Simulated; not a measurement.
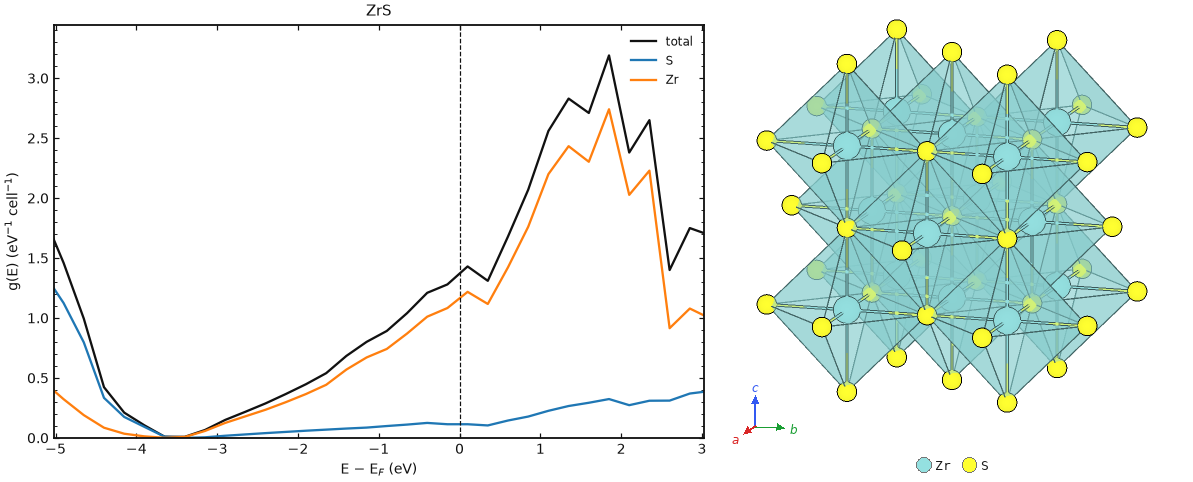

What does this figure show?

Density of states of ZrS, space group Fm-3m (No. 225), 2 atoms in the cell, beside the structure. DFT with PBE, PAW plane waves, no spin polarisation, 11×11×11 k mesh, 420 eV cutoff, cold smearing of 0.094 eV. Energies are counted from the Fermi level. The partial curves are projected on Löwdin-orthogonalised atomic shells.

It is a metal. The density of states at the Fermi level is about 1.4 per eV and cell (mean within 0.25 eV), or 0.68 per atom. By projected weight, the states within 0.3 eV of the Fermi level are Zr almost alone.

The structure was built from a prototype or by substitution, so it need not be a known phase.

Run time: the run behind this (2 atoms in its input) took 11 s of wall time on one thread (processor not recorded). The program was a development build.
